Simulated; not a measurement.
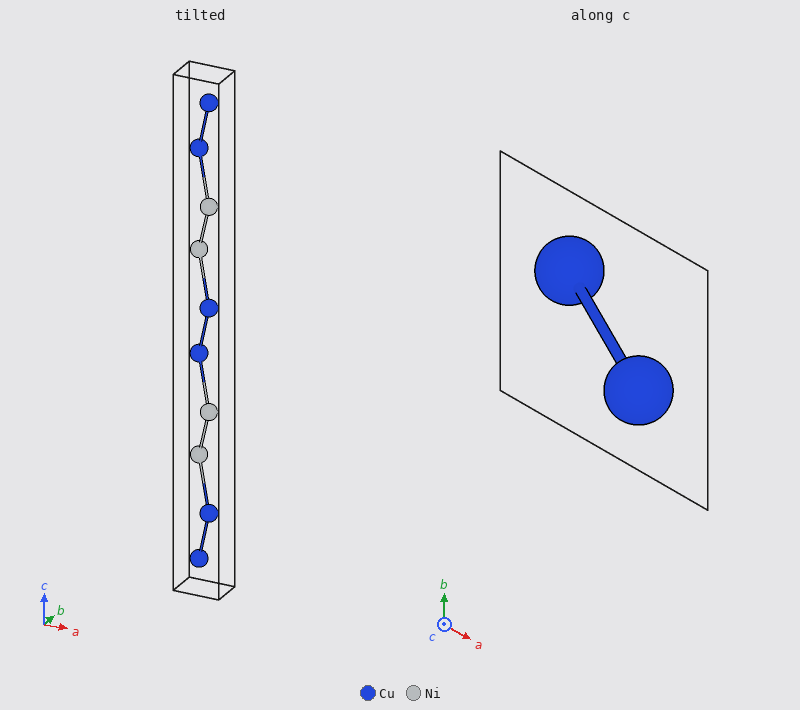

Ball-and-stick representation of a periodic structure, projected slightly off an axis and along the c axis. The lines enclose the conventional unit cell; boundary atoms appear with their images. Cell: a = 2.52 Å, b = 2.52 Å, c = 20.85 Å, α = 90.00°, β = 90.00°, γ = 120.00°.

The initial geometry was a structure type filled with these elements by a generator (whether the compound takes this form wasn't checked). Earlier steps of the study, as a rule a relaxation of our own, may have changed the cell and positions, so they can lie some per cent off the listed ones. It went into a calculation with the program.

Question: Summary of the structure:

Answer: The material is Cu3Ni2. It is primitive hexagonal, space group P-3m1 (No. 164). Cell content 6 Cu, 4 Ni; Z = 2. The coordination shell of Ni holds nine Ni and three Cu in an anticuboctahedral arrangement (about 2.5 Å to Ni, 2.5 Å to Cu). Cu takes three kinds of site: 2d with nine Cu and three Ni in an anticuboctahedral arrangement (about 2.5 to 2.6 Å to Cu, 2.5 Å to Ni); 2d with twelve Cu in an anticuboctahedral arrangement at about 2.5 to 2.6 Å; 2d with nine Cu and three Ni in an anticuboctahedral arrangement (about 2.5 to 2.6 Å to Cu, 2.5 Å to Ni). The bonds build a three-dimensional framework.

Method used: DFT r2SCAN, scalar-relativistic, plane waves, PAW. It ran with E_cut = 500 eV, k-points on an 18×18×2 grid, Gaussian smearing of 0.1 eV, no spin polarisation (a spin-restricted run, not always the ground state).

Question: Is it a metal or an insulator at this level of theory?

Answer: No gap: in this calculation bands cross the Fermi level.

Question: State the Bader charges by element.

Answer: Cu +0.02 e; Ni -0.03 e.

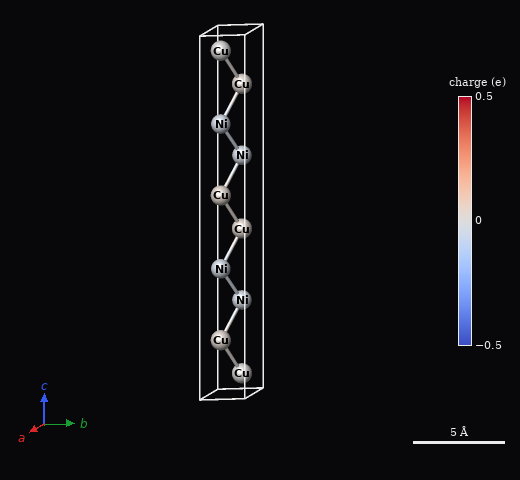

The atoms coloured by those charges. The run's cell of 10 atoms is drawn.

Question: Is this an equilibrium geometry for the method given?

Answer: No. The largest force is 0.03 eV/Å. The pressure is -7.3 GPa, so the cell would contract.

The r2SCAN single point behind this (10 atoms in its input) took 2.2 min (wall time) on 4 threads of Intel Xeon Platinum 8259CL (Skylake/Cascade Lake), with a peak memory of 2.1 GiB. Launch command: `dft run input.yaml --threads 4 --pin off --max-ram 8192MiB --backend cpu --events-out ev --progress --plain --runs-dir out`. The host was shared, and the program was a development build.
